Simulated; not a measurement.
The input:

```
crystal:
  lattice:
    - [0.0, 3.3009774971, 3.3009774971]
    - [3.3009774971, 0.0, 3.3009774971]
    - [3.3009774971, 3.3009774971, 0.0]
  atoms:
    - { symbol: Pb, position: [0.0, 0.0, 0.0] }
    - { symbol: S, position: [0.25, 0.25, 0.25] }
kpoints:
  mp_grid: { grid: [4, 4, 4] }
hamiltonian:
  xc: r2scan
scf:
  occupations: { method: fixed }
  n_extra_bands: 4
output:
  forces: true
  stress: true
  eigenvalues: true
  write_density: true
  write_potential: true
  elf: true
  volumetric_format: npy
```

Launched with:
```bash
dft run input.yaml --threads 4 --pin off --max-ram 3686MiB --backend cpu --events-out ev --progress --plain --runs-dir out
```

What will the density of states look like?

There is a gap; over the k points computed it is 0.95 eV (indirect; the smallest direct gap is 1.44 eV). The upper group of valence states starts about 3.3 eV under the valence-band top (which lies at −0.5 eV on this axis), with a gap beneath it; it holds about 6 electrons a cell. Within the window shown, the tallest peak of the filled states lies 3.3 eV under the valence-band top, at about 3.7 states per eV and cell.

Spin-orbit coupling is left out, which matters for Pb.

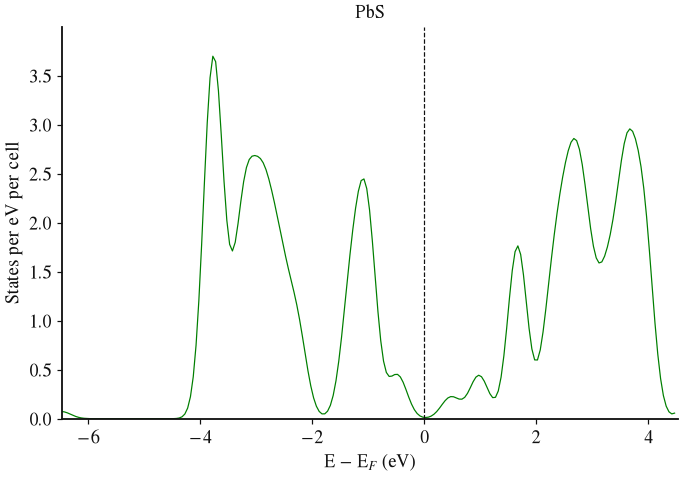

Density of states. Energies are counted from the Fermi level, put mid-gap where there is a gap. The curve is built from the levels of the k mesh with Gaussians 0.4 eV wide, which also blur the band edges.

Time and hardware: the r2SCAN single point behind this (2 atoms in its input) took 8.2 s on 4 threads of Intel Xeon at 2.5 GHz (Skylake/Cascade Lake). The host was shared with other jobs. The program was a development build.
